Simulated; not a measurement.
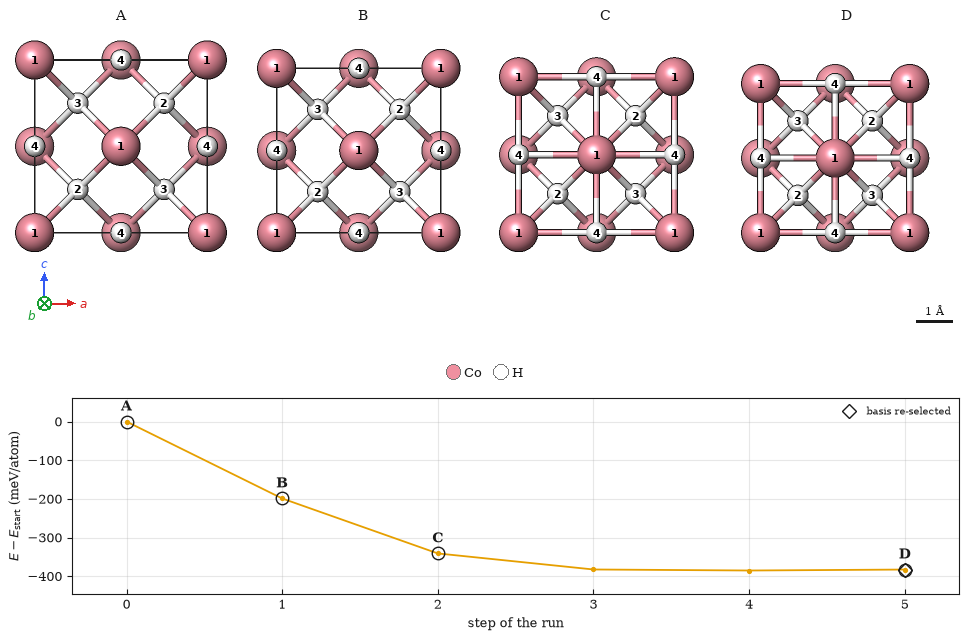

Frames of a relaxation of a crystal of CoH3 (a generated structure, set up in Fm-3m) (coarse preliminary run), marked on the history of the run. Style: ball-and-stick. Shown: the conventional cell (4 times the calculation's cell), along the b axis. Lengths and directions refer to the drawn axes.

These are results of DFT PBE, scalar-relativistic, plane waves, PAW, not measurements.

Input
```yaml
crystal:
  lattice:
    - [0.0, 2.41285231, 2.41285231]
    - [2.41285231, 0.0, 2.41285231]
    - [2.41285231, 2.41285231, 0.0]
  atoms:
    - { symbol: Co, position: [0.0, 0.0, 0.0], spin: 3.0 }
    - { symbol: H, position: [0.25, 0.25, 0.25] }
    - { symbol: H, position: [0.75, 0.75, 0.75] }
    - { symbol: H, position: [0.5, 0.5, 0.5] }
basis:
  ecutwfc: 420
kpoints:
  mp_grid: { grid: [6, 6, 6] }
hamiltonian:
  xc: pbe
scf:
  occupations: { method: gaussian, width: 0.1 }
  lower_state_search: "off"
output:
  forces: true
  stress: true
  eigenvalues: true
  populations: true
magnetization:
  spin_polarized: true
relax:
  adjacent_minimum: "off"
  f_tol: 0.04
  max_steps: 70
  cell: { stress_tol: 0.4 }
```

Launched with:
```bash
dft run input.yaml --threads 1 --pin off --max-ram 2048MiB --backend cpu --events-out ev --progress --plain --runs-dir out
```

**What happens along the run?**

After 4 accepted moves (5 points after the start) the energy has fallen by 383 meV per atom. All forces vanish by symmetry, so only the cell relaxes. The pressure goes from −33.62 to −0.16 GPa. The SCF was repeated once at an unchanged geometry on a basis and grid sized afresh for the cell, which shifted the energy by 2.5 meV per atom at most. No atom moves by more than 0.005 Å relative to the cell. The drawn cell changes as follows: a = b = c 4.826 → 4.165 Å (−13.7 %); the volume changes by −35.7 %. Among the contacts that change: Co1–H4 2.413 → 2.083 Å, Co1–H2 2.090 → 1.804 Å. The space group stays Fm-3m (No. 225). The program noted that the starting moments weren't kept. Cost: 5.9 s on 1 thread of Intel(R) Xeon(R) Platinum 8488C (Sapphire Rapids), with other jobs on the host, peak memory 0.35 GiB. Energy changes below include the shifts from bases selected anew. From step 0 to 1: volume −13.9 %, energy −199 meV per atom. From step 1 to 2: volume −14.6 %, energy −142 meV per atom. From step 2 to 5: volume −12.5 %, energy −41.7 meV per atom.

```json
{"step": "0", "E − E(0), meV/atom": "0.00", "pressure, GPa": "-33.62", "volume, Å³/atom": "7.024", "note": ""}
{"step": "1", "E − E(0), meV/atom": "-198.85", "pressure, GPa": "-30.14", "volume, Å³/atom": "6.046", "note": ""}
{"step": "2", "E − E(0), meV/atom": "-341.03", "pressure, GPa": "-19.04", "volume, Å³/atom": "5.163", "note": ""}
{"step": "3", "E − E(0), meV/atom": "-382.53", "pressure, GPa": "6.57", "volume, Å³/atom": "4.371", "note": ""}
{"step": "4", "E − E(0), meV/atom": "-385.16", "pressure, GPa": "0.05", "volume, Å³/atom": "4.516", "note": ""}
{"step": "5", "E − E(0), meV/atom": "-382.69", "pressure, GPa": "-0.16", "volume, Å³/atom": "4.516", "note": "same geometry, new basis"}
```
